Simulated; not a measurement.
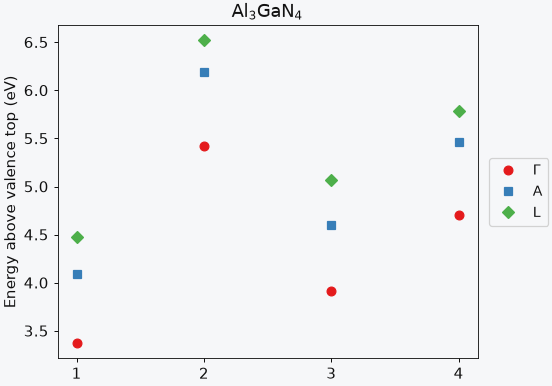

Lowest conduction level at each named k point, counted from the valence-band top at Γ, by several methods on one cell of Al$_{3}$GaN$_{4}$ (ordered alloy on wurtzite lattice), space group P3m1, 8 atoms in the cell, relaxed with r2SCAN; a = 3.125 Å, c = 10.073 Å (hexagonal axes). All runs are without spin-orbit coupling and carry no moments. The cell is at 5 GPa in PBE.

Which column is which method? They are r2SCAN, PBE, PBE0 and HSE06.

Answer. 1 is PBE; 2 is PBE0; 3 is r2SCAN; 4 is HSE06.

```
method  program  Γ (eV)  A (eV)  L (eV)
   PBE  unnamed    3.37    4.09    4.48
r2SCAN  unnamed    3.91    4.60    5.07
 HSE06  unnamed    4.70    5.46    5.78
  PBE0  unnamed    5.42    6.19    6.52
```

Does PBE0 shift these levels rigidly from PBE?

Answer. The shifts are +2.05 eV at Γ, +2.10 eV at A and +2.04 eV at L, and at points that aren't plotted +2.06 eV (M), +1.97 eV (K) and +2.04 eV (H): over the named points that both runs hold, a spread of 0.13 eV on a mean of 2.04 eV, so one shift describes them well.

Settings. PBE: built-in PAW set, 12×12×4 k mesh, 420 eV cutoff, Fermi-Dirac smearing of 0.02 eV. r2SCAN: built-in PAW set, 12×12×4 k mesh, 500 eV cutoff, fixed occupations. HSE06: built-in PAW set, 6×6×2 k mesh, 420 eV cutoff, fixed occupations. PBE0: built-in PAW set, 6×6×2 k mesh, 420 eV cutoff, fixed occupations.

The cell was built by a generator and needn't be a form met in nature. r2SCAN, HSE06 and PBE0: the PAW data sets were made with another functional. LDA, GGA and most meta-GGA functionals understate gaps. PBE0: the k mesh is thin for exact exchange.

Wall time of the runs with 8 atoms in the input: PBE band structure, 6.9 s; r2SCAN single point, 10 s; PBE0 single point, 46 s; HSE06 single point, 47 s. They ran on 4 threads of Arm Neoverse V1. Launch command: `dft run input.yaml --threads 4 --pin off --max-ram 6451MiB --backend cpu --events-out ev --progress --plain --runs-dir out`. The times give a sense of scale, and aren't a controlled comparison. The hosts were shared with other jobs. The program was a development build.
